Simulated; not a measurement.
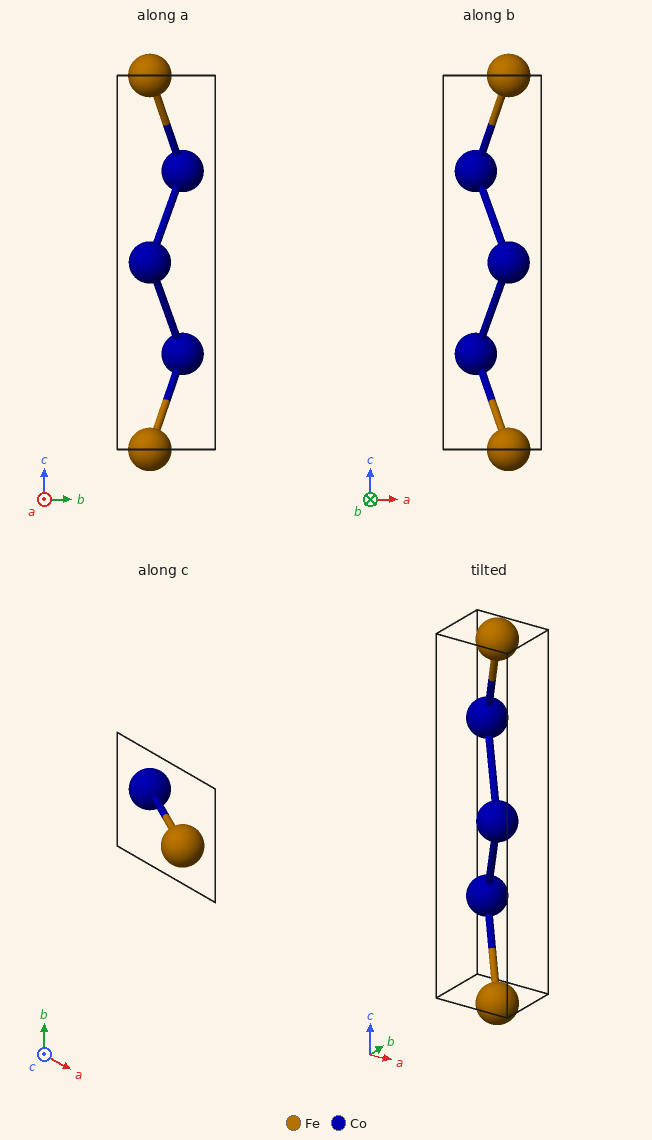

Ball-and-stick drawing of the structure, looking along the a axis, along the b axis, along the c axis and slightly off an axis. Lines trace the edges of the conventional unit cell.

Lattice parameters: a = 2.496 Å, b = 2.496 Å, c = 8.225 Å, α = 90.00°, β = 90.00°, γ = 120.00°. Put a along x and b in the xy plane.

> Record the structure as a POSCAR file, with free fractional coordinates to two decimals.

```
Fe Co
1.0
     2.496    0.000    0.000
    -1.248    2.162    0.000
     0.000    0.000    8.225
Fe Co
1 3
Direct
  0.6667 0.3333 0.00
  0.3333 0.6667 0.74
  0.3333 0.6667 0.26
  0.6667 0.3333 0.50
```

The cell started as a structure type filled with these elements by a generator (whether the compound takes this form wasn't checked). Earlier steps of the study may have refined or changed the cell and positions. It went into a calculation with the program.

The PBE phonon run behind this took 16 min on 4 threads of Intel Xeon 6975P-C (Granite Rapids), with a peak memory of 5.8 GiB. The host was shared with other jobs. The program was a development build.
